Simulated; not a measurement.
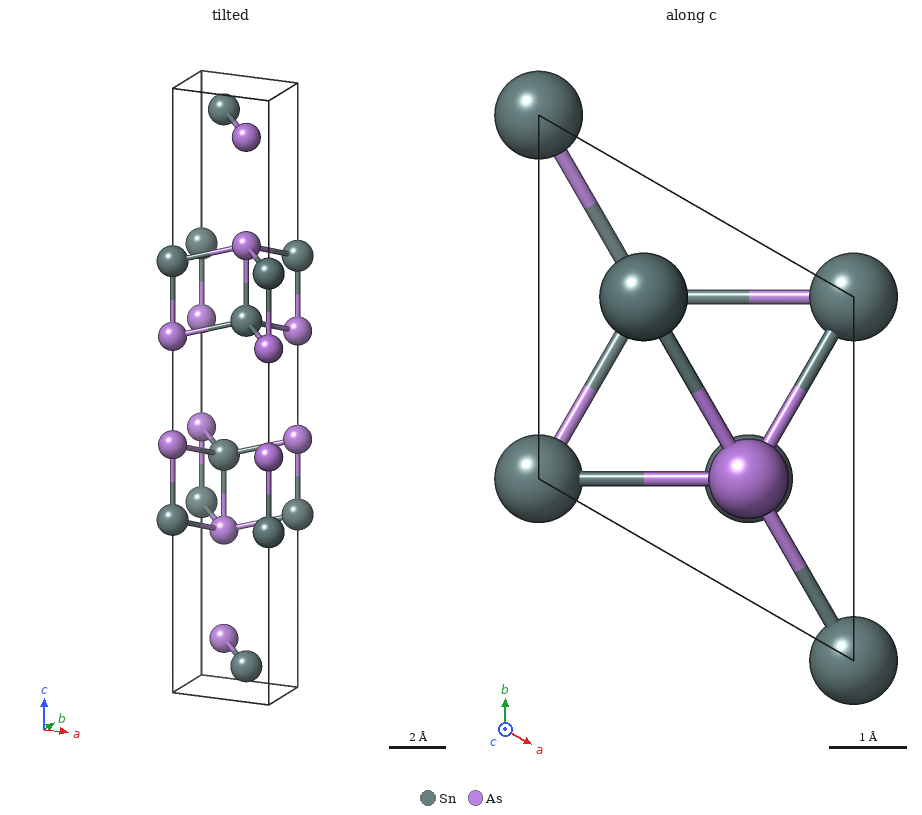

Ball-and-stick representation of a periodic structure, projected slightly off an axis and along the c axis. Lines trace the edges of the conventional unit cell. Cell: a = 4.76 Å, b = 4.76 Å, c = 22.18 Å, α = 90.00°, β = 90.00°, γ = 120.00°.

The structure was taken from a random cell made by a generator, so it need not be a real form of the compound. Earlier steps of the study, as a rule a relaxation of our own, may have changed the cell and positions, so they can lie some per cent off the listed ones. An electronic-structure calculation with the program was run on it.

Question: Summary of the structure:

Answer: The material is SnAs. Its lattice is rhombohedral (trigonal R), its space group R-3m (No. 166). Cell content 6 Sn, 6 As; Z = 6. The Sn atoms are each bonded to four As in a distorted tetrahedral arrangement at about 2.8 Å. Each As atom has four Sn at about 2.8 Å around it. The contacts within bonding distance build SnAs layers parallel to (001).

The calculation used DFT PBE, scalar-relativistic, plane waves, PAW, with a plane-wave cutoff of 420 eV, k-points about 0.13 Å⁻¹ apart, Gaussian smearing of 0.1 eV, no spin polarisation.

Question: Predict the gap.

Answer: No gap: in this calculation bands cross the Fermi level.

Question: What are the atomic charges by Bader's partition?

Answer: Sn +0.55 e; As -0.55 e.

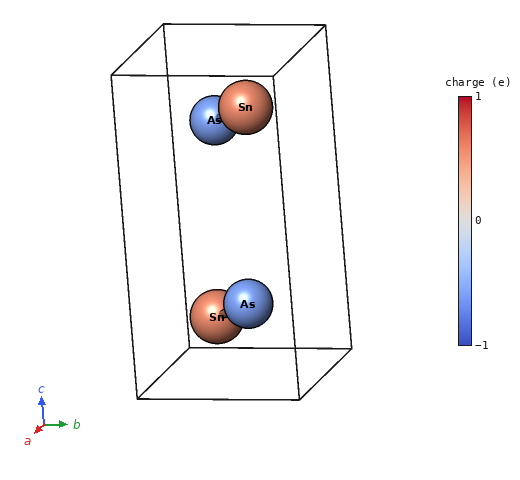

The atoms coloured by those charges. The run's cell of 4 atoms is drawn in a reduced setting, so axes and origin can differ from the first picture.

Question: Is the structure in equilibrium?

Answer: Yes. All forces vanish to within 0.01 eV/Å. The pressure is 0.0 GPa, close to zero.

The PBE single point behind this (4 atoms in its input) took 2.5 min (wall time) on one thread of Arm Neoverse V2, with a peak memory of 1.3 GiB. Launch command: `dft run input.yaml --threads 1 --pin off --max-ram 2560MiB --backend cpu --events-out ev --progress --plain --runs-dir out`. The host was shared with other jobs. The program was a development build.
